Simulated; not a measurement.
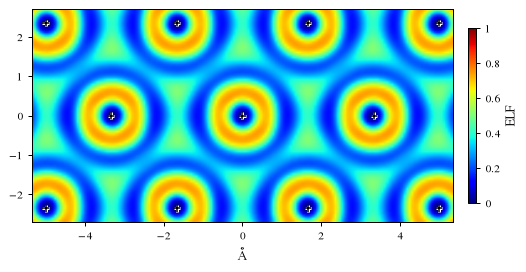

The electron localisation function on a plane through atoms (crosses mark nuclei in the plane).

All numbers below come from DFT, PAW plane waves, PBE.

Candidates:
A. Ta, a = 3.34 Å, b = 3.34 Å, c = 3.34 Å, α = 90.00°, β = 90.00°, γ = 90.00°. Space group Im-3m; built by placing these elements on a known structure type; computed pressure about −3 GPa in this cell; computed without spin polarisation.
B. Cs2MoBr6, a = 10.63 Å, b = 10.63 Å, c = 10.63 Å, α = 90.00°, β = 90.00°, γ = 90.00°. Space group Fm-3m; built by placing these elements on a known structure type; not relaxed (largest force 1.3 eV/Å); computed pressure about 4 GPa in this cell; computed without spin polarisation.
C. Ba, a = 4.80 Å, b = 4.80 Å, c = 12.52 Å, α = 90.00°, β = 90.00°, γ = 120.00°. Space group P6₃/mmc; built by placing these elements on a known structure type.

Question: Which system is this?

Answer: Candidate A: Ta on the (011̄) plane of the conventional cell, which holds Ta. Ta–Ta (2.89 Å): the ELF is about 0.30 at the midpoint.

Time and hardware: 3 timed runs behind this took 19 to 78 s of wall time each, on one thread (processor not recorded). The program was a development build.
